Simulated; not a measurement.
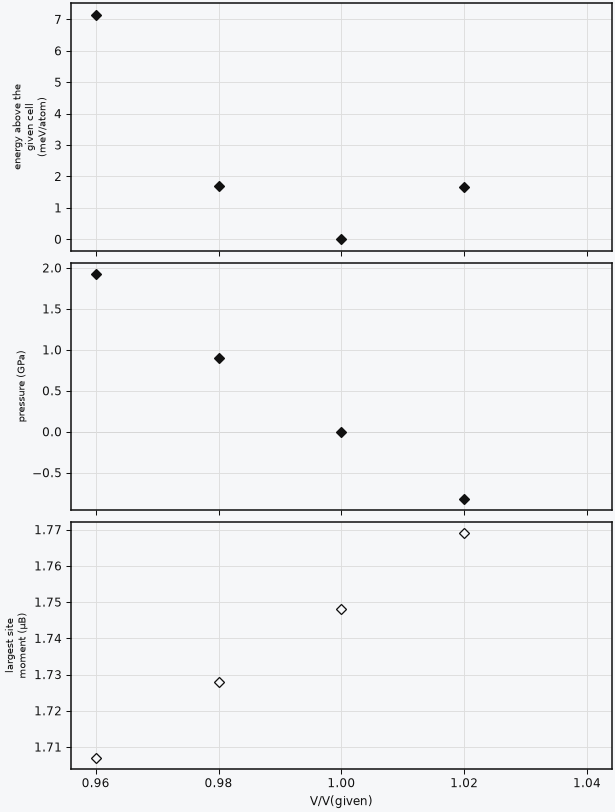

The plot gives the computed energy above the given cell, pressure and largest site moment against V/V(given) for VBr₃, space group Pm-3m (No. 221) (cell built by us, not taken from a database).

Cell as given: a = 4.995 Å, b = 4.995 Å, c = 4.995 Å, α = 90.00°, β = 90.00°, γ = 90.00°; 4 atoms.

How it was computed, with an electronic-structure code: plane-wave density functional theory, PAW datasets, Gaussian smearing 0.05 eV: equation of state, the given cell scaled in volume with shape and atoms relaxed at each volume (as far as symmetry leaves them free); third-order Birch-Murnaghan fit. Level: PBEsol, collinear spin. The state reached is ferromagnetic.

```json
{"setting": "PAW set", "value": "soft_2"}
{"setting": "wave cutoff", "value": "420 eV"}
{"setting": "k mesh", "value": "6×6×6"}
```

V(given) is 31.16 Å³/atom.

The point at V/V(given) 1.04 is left out of the plot. What does the calculation give there?

| V/V(given) | energy above the given cell (meV/atom) | pressure (GPa) | largest site moment (μB) |
| --- | --- | --- | --- |
| 1.04 | 6.30 | −1.539 | 1.790 |

Time and hardware: 5 of the runs behind this (inputs of 4 atoms) needed 5.6 to 16 s of wall time each (median 6.1 s), on 4 threads (processor not recorded). The program was a development build.
